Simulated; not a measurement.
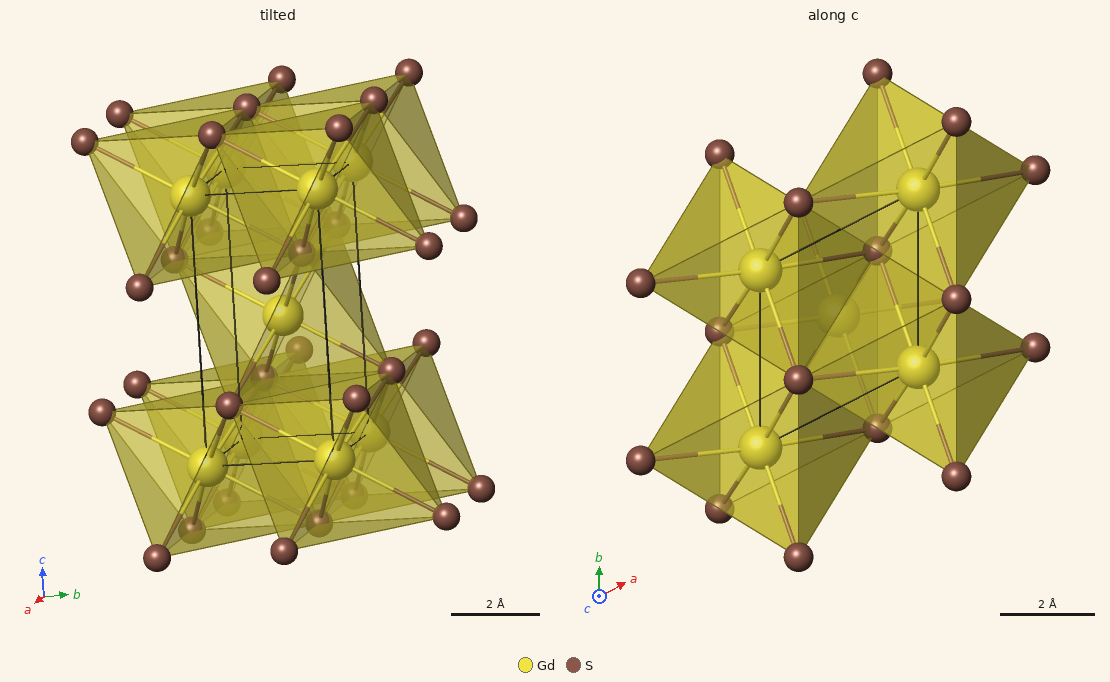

Polyhedral drawing of the structure, looking slightly off an axis and along the c axis. Atoms at the boundary of the unit cell (the box) are drawn once for each face, edge or corner they touch. Some atoms of the next cells are drawn as well. Cell: a = 3.96 Å, b = 3.96 Å, c = 6.89 Å, α = 73.29°, β = 73.29°, γ = 60.00°.

The cell started as a structure type filled with these elements by a generator (whether the compound takes this form wasn't checked). The cell was then strained or its atoms displaced on purpose. It was the input of a calculation with the program.

What is this?

The solid is GdS. Strictly the space group is Cm (No. 8, within 0.01 Å). It is a distorted form of a face-centred cubic structure, space group Fm-3m (No. 225) within 0.25 Å: rock salt (NaCl type). Content of the cell: 2 Gd, 2 S (Z = 2). The polyhedra are GdS6 octahedra; they share corners and edges. Each Gd has six S in an octahedral arrangement at about 2.7 to 2.9 Å. S is linked to six Gd in an octahedral arrangement at about 2.7 to 2.9 Å. The bonds build a three-dimensional framework.

Run with DFT PBE, scalar-relativistic, plane waves, PAW and these settings: 420 eV cutoff, k-points about 0.19 Å⁻¹ apart, Gaussian smearing of 0.05 eV, collinear spins.

Which atoms carry magnetic moments in this run, and how do they order?

The state reached is antiferromagnetic. Sizes: Gd 6.8 μB; net moment 0.0 μB in the run's cell of 4 atoms.

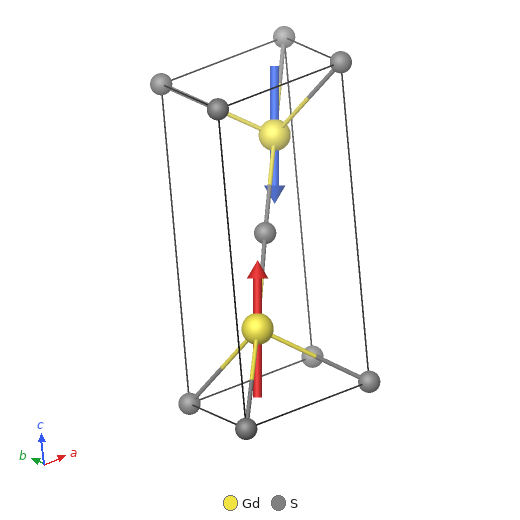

Site moments above 0.25 μB as arrows, small induced ones on non-metal atoms left out (red along the largest or up, blue against, purple across). The run's cell of 4 atoms is drawn in a reduced setting, so axes and origin can differ from the first picture.

Does it come out as a metal, or with a gap?

A metal: bands cross the Fermi level.

Can this geometry be taken as optimised?

No. The largest force is 0.52 eV/Å, on Gd. The pressure is 0.1 GPa, close to zero. The stress isn't hydrostatic: its largest component is 0.4 GPa in size.

Run time: the PBE single point behind this (4 atoms in its input) took 78 s of wall time on 2 threads of Intel Xeon Platinum 8259CL (Skylake/Cascade Lake), with a peak memory of 0.96 GiB. Launch command: `dft run input.yaml --threads 2 --pin off --max-ram 2662MiB --backend cpu --events-out ev --progress --plain --runs-dir out`. The host was shared, and the program was a development build.
